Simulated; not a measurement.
The calculation's input:

```
crystal:
  lattice:
    - [-4.4, 4.4, 4.4]
    - [4.4, -4.4, 4.4]
    - [4.4, 4.4, -4.4]
  atoms:
    - { symbol: Ta, position: [0.01883643, 0.00082356, 0.00926554] }
    - { symbol: Ta, position: [0.00444004, 0.245755, 0.7423311] }
    - { symbol: Ta, position: [0.00420268, 0.49825932, 0.50336906] }
    - { symbol: Ta, position: [0.00520132, 0.74994263, 0.26435752] }
    - { symbol: Ta, position: [0.24770882, 0.00225278, 0.74822612] }
    - { symbol: Ta, position: [0.24471252, 0.24056779, 0.48795571] }
    - { symbol: Ta, position: [0.24878428, 0.49710388, 0.26393627] }
    - { symbol: Ta, position: [0.24082602, 0.7309973, -0.00100731] }
    - { symbol: Ta, position: [0.50790724, 0.00541258, 0.4961787] }
    - { symbol: Ta, position: [0.49525598, 0.25218746, 0.25246948] }
    - { symbol: Ta, position: [0.50746935, 0.49537577, 0.00868182] }
    - { symbol: Ta, position: [0.50158058, 0.74710602, 0.75033347] }
    - { symbol: Ta, position: [0.74232553, -0.00142368, 0.24105897] }
    - { symbol: Ta, position: [0.76240375, 0.25142846, 0.00492645] }
    - { symbol: Ta, position: [0.75223985, 0.49751809, 0.75439253] }
    - { symbol: Ta, position: [0.75394079, 0.7611512, 0.50713677] }
    - { symbol: "N", position: [0.00016778, -0.00186073, 0.50204529] }
    - { symbol: "N", position: [-0.00986125, 0.23716656, 0.24082775] }
    - { symbol: "N", position: [0.00578188, 0.49705412, 0.0095479] }
    - { symbol: "N", position: [0.00577315, 0.74820281, 0.74910932] }
    - { symbol: "N", position: [0.24345646, 0.00051929, 0.24437463] }
    - { symbol: "N", position: [0.23771479, 0.2516206, -0.0044244] }
    - { symbol: "N", position: [0.22865041, 0.47447983, 0.72824481] }
    - { symbol: "N", position: [0.24320785, 0.75024664, 0.48975543] }
    - { symbol: "N", position: [0.48156575, -0.01609097, -0.00020577] }
    - { symbol: "N", position: [0.50044187, 0.24709966, 0.74599641] }
    - { symbol: "N", position: [0.49007087, 0.48289554, 0.48630985] }
    - { symbol: "N", position: [0.50172748, 0.73897928, 0.2517186] }
    - { symbol: "N", position: [0.75205084, -0.00420083, 0.75580819] }
    - { symbol: "N", position: [0.75118804, 0.24967327, 0.49999156] }
    - { symbol: "N", position: [0.75978384, 0.50091205, 0.24216648] }
    - { symbol: "N", position: [0.7566732, 0.74026506, -0.00468929] }
scf:
  occupations: { method: gaussian, width: 0.1 }
output:
  forces: true
  stress: true
  eigenvalues: true
  write_density: true
  write_potential: true
  elf: true
  volumetric_format: npy
hamiltonian:
  xc: pbe
relax:
  f_tol: 0.01
  max_steps: 60
  cell: { stress_tol: 0.05 }
kpoints:
  mp_grid: { grid: [6, 6, 6] }
```

Run with:

```sh
dft run input.yaml --threads 8 --pin off --max-ram 14336MiB --backend cpu --events-out ev --progress --plain --runs-dir out
```

The fields are those of the relaxed geometry.

Space group P4/nmm; a generated structure, not necessarily the stable one.

The calculation used DFT PBE, scalar-relativistic, plane waves, PAW.

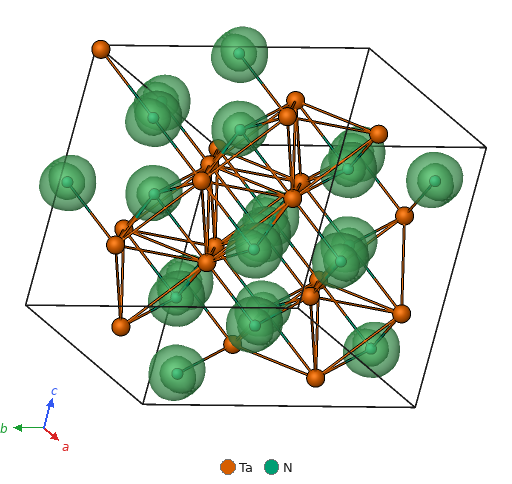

TaN. Isosurface of the ELF at 0.75 (green), seen at an oblique angle. Core shells and regions of very low density are left out. Sticks mark near contacts.

Core electrons are frozen (PAW), and the valence fields are smoothed inside the atomic spheres.

> Identify the bonds, lone pairs and shells in this picture.

At this value the surface marks out 16 regions wrapped around N (the valence shell of each), counted in one cell of 32 atoms. Regions shared between cells count once.

Values along some short contacts:
Ta–N (2.19 Å): the ELF peaks at about 0.80 in the valence shell of N, 0.7 Å from its nucleus, and is about 0.20 at the midpoint (no shared electron pair shows on this line). Ta–Ta (2.98 Å): the ELF is about 0.30 at the midpoint.

> Does the calculation give a band gap?

It has no gap at the Fermi level in this calculation; for some compounds with open d or f shells that is a failure of the functional, or of the magnetic order tried, and not a property.

The PBE cell relaxation behind this (32 atoms in its input) took 38 min on 8 threads of AMD EPYC 9R14 (Zen 4), with a peak memory of 5.9 GiB. The host was shared, so the time is rough. The program was a development build.
